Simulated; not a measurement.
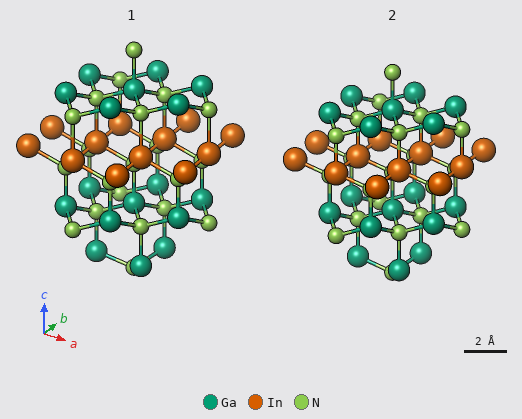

Two geometries of crystalline InGa3N4 (a generated structure, set up in P3m1), drawn at one scale. One is the start of a relaxation, the other its converged end. A ball-and-stick model of the atoms within 5.0 Å of the atom that moves most (axes of the cell of the calculation), seen from a free direction.

Theory: DFT, PBE, plane waves, PAW. (plane-wave cutoff 420 eV; k-point mesh 12 × 12 × 2; occupations fermi dirac; smearing width 0.02 eV; no spin polarisation; cell and atoms relaxed; force threshold 0.005 eV/Å)

Which of the two is the end point?

Answer. Structure 1 is the relaxed one. Over 9 accepted moves (11 points after the start) the energy falls by 573 meV per atom. The largest force component goes from 5.2 to 0.0009 eV/Å. The pressure goes from 69.61 to 0.00 GPa. At 2 points the geometry stayed and the basis and grid were re-selected for the new cell (energy shift of 22.6 meV per atom at most each time). An N atom moves most relative to the cell: 0.20 Å along −c. By element the largest moves are N 0.20 Å, Ga 0.12 Å, In 0.01 Å. The volume changes by +27.4 %, with a = b 3.051 → 3.303 Å (+8.3 %), c 9.966 → 10.831 Å (+8.7 %). Some distances before and after: In–N 1.869 → 2.197 Å, In–N 1.869 → 2.101 Å, Ga–N 1.869 → 2.007 Å, Ga–N 1.869 → 1.971 Å. Among the angles between lasting bonds that change: N–In–N 109.5° → 103.7°, In–N–In 109.5° → 103.7°, N–In–N 109.5° → 114.8°. The space group stays P3m1 (No. 156). The run took 39 s on 4 threads of Arm Neoverse V2, on a shared host, peak memory 0.48 GiB.
